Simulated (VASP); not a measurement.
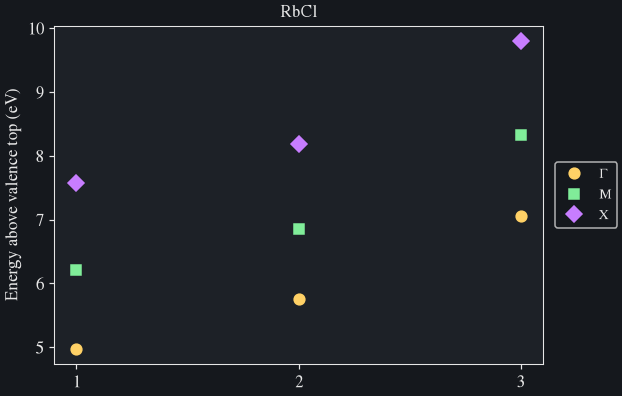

Lowest conduction level at each named k point, counted from the valence-band top at M, by several methods on one cell of CsCl-type RbCl, space group Pm-3m, 2 atoms in the cell; cubic a = 3.932 Å. All runs are without spin-orbit coupling and carry no moments.

> Which column is which method? They are PBE, r2SCAN and PBE0.

1 is PBE; 2 is r2SCAN; 3 is PBE0.

```csv
method,program,Γ (eV),M (eV),X (eV)
PBE,VASP,4.98,6.21,7.58
r2SCAN,VASP,5.76,6.86,8.18
PBE0,VASP,7.06,8.32,9.79
```

> Does PBE0 shift these levels rigidly from PBE?

The shifts are +2.08 eV at Γ, +2.11 eV at M and +2.21 eV at X, and at points that aren't plotted +2.16 eV (R): over the named points that both runs hold, a spread of 0.13 eV on a mean of 2.14 eV, so one shift describes them well.

Settings. PBE: VASP PAW PBE potentials, release 64 (Rb_sv, Cl), 6×6×6 k mesh, 520 eV cutoff, Fermi-Dirac smearing of 0.02 eV (VASP 6.6.1). r2SCAN: VASP PAW PBE potentials, release 64 (Rb_sv, Cl), 6×6×6 k mesh, 520 eV cutoff, Gaussian smearing of 0.01 eV (VASP). PBE0: VASP PAW PBE potentials, release 64 (Rb_sv, Cl), 4×4×4 k mesh, 520 eV cutoff, Gaussian smearing of 0.01 eV (VASP).

The usual form of RbCl is rocksalt. LDA, GGA and most meta-GGA functionals understate gaps. r2SCAN and PBE0: the PAW data sets were made with another functional.

Wall time of the runs with 2 atoms in the input: PBE single point, 11 s; r2SCAN single point, 83 s; PBE0 single point, 4.2 min. They ran on one MPI rank of Intel Xeon Platinum 8488C (Sapphire Rapids). Launch command: `mpirun -np 1 vasp_std > vasp.out`. This isn't a like-for-like benchmark. The hosts were shared with other jobs, which can slow a run.
